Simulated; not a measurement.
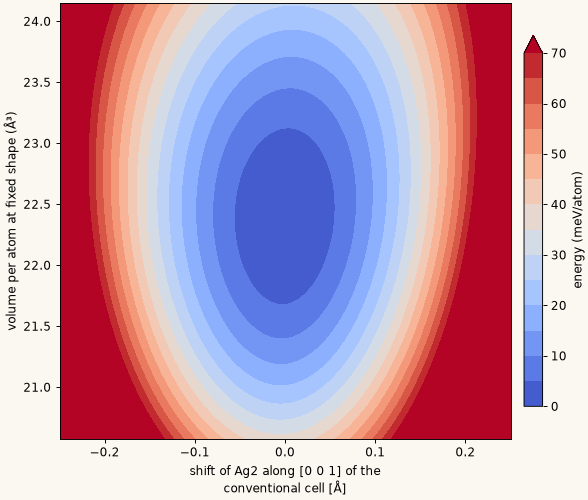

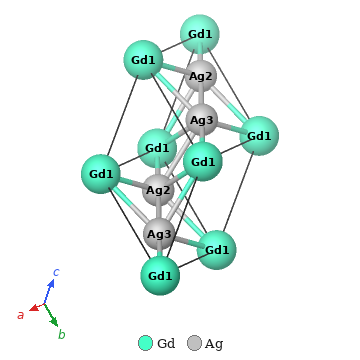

Energy landscape of GdAg₂ (I4/mmm, No. 139; 3 atoms in the cell). The energy is mapped over a free internal coordinate and the cell. The first coordinate is: shift of Ag2 along [0 0 1] of the conventional cell, Cartesian (0 0 1), its symmetry partners moved as symmetry demands (measured in the relaxed cell); the second: volume per atom at fixed shape. Nothing is relaxed (all other coordinates fixed). The scan uses a 5 × 5 grid. Points are written as (first, second). Energies: meV/atom, counted from the lowest grid point. Open f shells are treated without U or spin-orbit coupling. The calculation used an electronic-structure code, DFT PBE, scalar-relativistic, plane waves, PAW. Settings: cutoff 420 eV, k-mesh 14×14×14, gaussian smearing 0.15 eV, spin-polarised.

The picture shows filled contours, one colour for all values above the top of the scale. Between grid points the surface is interpolated. The second picture is the structure at the lowest point

### Describe this landscape.

The lowest grid point is at (0.000 Å, 22.36 Å³). No other kind of well shows on this grid. The highest grid point, (0.250 Å, 20.57 Å³), lies 196 meV/atom above the lowest. Round the minimum the two coordinates are weakly coupled (coupling −0.06 in units of the two stiffnesses).

The values on the grid:

```
second ↓, first →  −0.250  −0.125  0.000  0.125  0.250
            24.15     104      46     26     41    101
            23.26      94      28      7     27    100
            22.36      97      24      0     25    113
            21.47     118      35      9     39    143
            20.57     161      66     37     74    196
```

Each point was launched as `dft run input.yaml --threads 4 --pin off --max-ram 10240MiB --backend cpu --events-out ev --progress --plain --runs-dir out`. Time for the 25 points that were run: 13 min on 4 threads of Arm Neoverse V1, with other jobs on the host.
